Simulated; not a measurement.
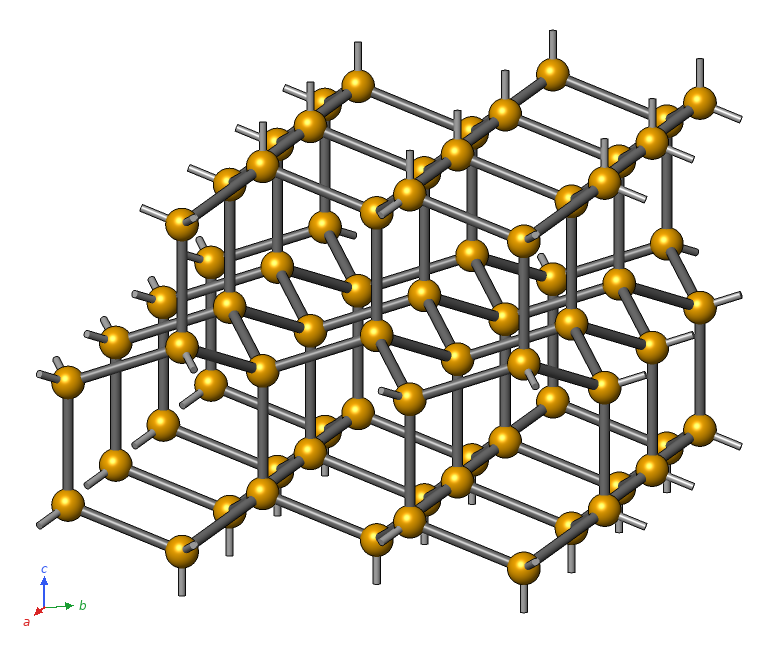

The picture shows a finite piece of the underlying net of a crystal structure, nodes on the atoms' positions. Nodes are coloured by topological kind. Edges to nodes outside the piece are drawn as stubs.

### Describe the net.

A uninodal 4-connected, three-periodic net. It is the lon net, known from lonsdaleite, wurtzite and tridymite.

### Give point symbol and coordination sequence.

6^6, sequence 4, 12, 25, 44, 67, 96.

Where the net comes from. InSb (space group P6_3mc, No. 186). Coordinates: coordinates from a relaxation with the program, DFT, PBE, PAW with the program's default frozen-core files, scalar-relativistic; the starting structure was generated, so it need not be a known form of this composition. Bonds are taken as In–Sb below 3.2 Å; no other contact counts. Atoms with one bond or none are removed and atoms with two bonds are replaced by edges, until no such atom is left. In and Sb are 4-connected nodes.

The run behind this (4 atoms in its input) needed 59 s of wall time on one thread (processor not recorded). The program was a development build.
